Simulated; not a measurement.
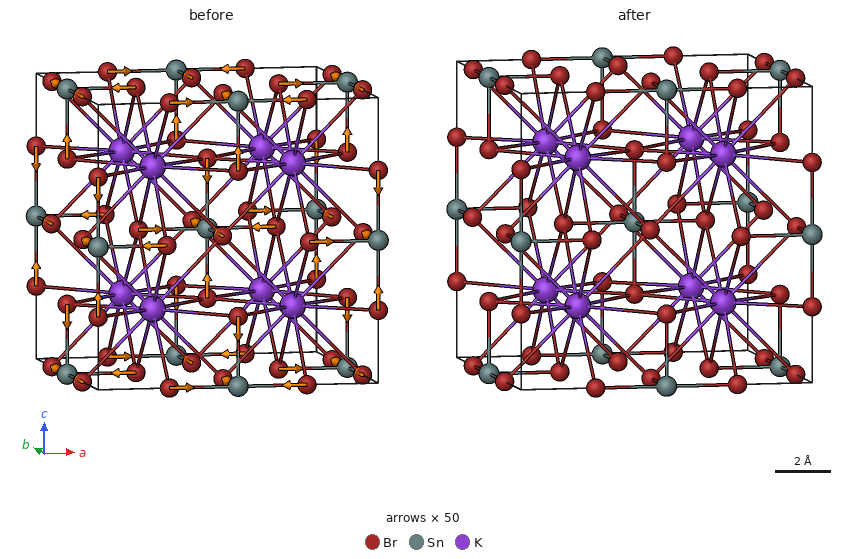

The structure of crystalline K2SnBr6 (a generated structure, set up in Fm-3m) before (left) and after (right) a relaxation, at one scale. The orange arrows give the displacements (the part carried along by the change of the cell is left out), magnified 50 times.

Style: ball-and-stick. Shown: the conventional cell (4 times the calculation's cell), slightly off an axis. Lengths and directions refer to the drawn axes.

The start is a swapped structure.

All numbers below come from DFT, PAW plane waves, PBE. (plane-wave cutoff 420 eV; k-point mesh 4 × 4 × 4; occupations gaussian; smearing width 0.0217 eV; no spin polarisation; cell and atoms relaxed; at most 40 steps)

### What changed between the two?

The largest moves relative to the cell, 0.019 Å, are those of Br atoms. K and Sn stay in place. Cell: a = b = c 10.458 → 10.862 Å (+3.9 %). Volume +12.0 %. Among the contacts that change: Br–K 3.698 → 3.841 Å, Br–Sn 2.566 → 2.646 Å. The space group stays Fm-3m (No. 225). After 3 accepted moves (4 points after the start) the energy has fallen by 0.258 eV per cell of the calculation. The largest force component goes from 0.64 to 0.00065 eV/Å. Pressure: 3.06 GPa at the start and −0.02 GPa at the end. At 1 point the geometry stayed and the basis and grid were re-selected for the new cell (energy shift of 3.5 meV per cell of the calculation at most each time). The run took 31 s on 2 threads of AMD EPYC 9R45 (Zen 5), with other jobs on the host, peak memory 0.71 GiB.
